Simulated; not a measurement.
The input:

```
crystal:
  lattice:
    - [4.019593, 0.0, 0.0]
    - [-2.009796, 3.481075, 0.0]
    - [-2.009796, 1.160358, 7.420653]
  atoms:
    - { symbol: Lu, position: [0.5, 0.5, 0.5] }
    - { symbol: K, position: [0.0, 0.0, 0.0] }
    - { symbol: Se, position: [0.23369, 0.76631, 0.70107] }
    - { symbol: Se, position: [0.76631, 0.23369, 0.29893] }
  symmetry: { tolerance: 0.0003 }
kpoints:
  mp_grid: { grid: [7, 7, 7], shift: [0, 0, 0] }
  band_path:
    path:
      - [0.0, 0.0, 0.0]
      - [0.0, 0.0, 0.5]
      - [0.63406513, -0.31703256, 0.18296744]
      - [0.68296744, -0.36593487, -0.18296744]
      - [0.5, 0.0, 0.0]
      - [0.0, 0.0, 0.0]
      - [0.68296744, -0.34148372, -0.34148372]
      - [0.65851628, -0.34148372, 0.0]
      - [0.5, -0.5, 0.0]
      - [0.0, 0.0, 0.0]
    npoints: 6
magnetization:
  spin_polarized: false
scf:
  occupations: { method: fermi_dirac }
  lower_state_search: "off"
  max_iter: 200
hamiltonian:
  pseudopotentials: { kind: paw }
  xc: r2scan
basis:
  ecutwfc: 500
  fft_grid_basis: typed
output:
  forces: true
  stress: true
  eigenvalues: true
  bader: true
  populations: true
  elf: true
  write_potential: true
  volumetric_format: npy
  dos:
    e_range: [-12, 8]
    de: 0.05
    projected: { site_lists: { K: [K], Lu: [Lu], Se: [Se] } }
checkpoint:
  read: saved_state
```

Predict the main features of the band structure. The path is Γ–T–H2–H0–L–Γ–S0–S2–F–Γ.

A semiconductor. The gap along this path is 2.20 eV and indirect, from the valence-band top at Γ to the conduction-band bottom at F; the smallest direct gap is 3.25 eV, at F. Two bands meet at the valence-band top at Γ: it is doubly degenerate (spin aside). The top valence band spans 1.6 eV and the lowest conduction band 1.7 eV. The direct gaps are 3.57 eV at Γ, 5.33 eV at H0 and 3.83 eV at L.

The structure was built from a prototype or by substitution, so it need not be a known phase. The atoms aren't at rest in this cell (largest force 0.5 eV/Å), so the relaxed material can differ. Spin-orbit coupling is left out, which matters for Lu.

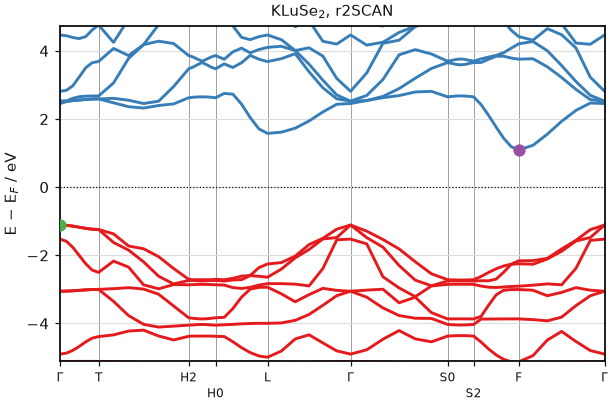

Band structure. Energies are counted from the Fermi level. The path runs straight from each named point to the next. The path has few k points, so lines between them are rough.

Timing: the run behind this (4 atoms in its input) needed 57 s on one thread (processor not recorded). The program was a development build.
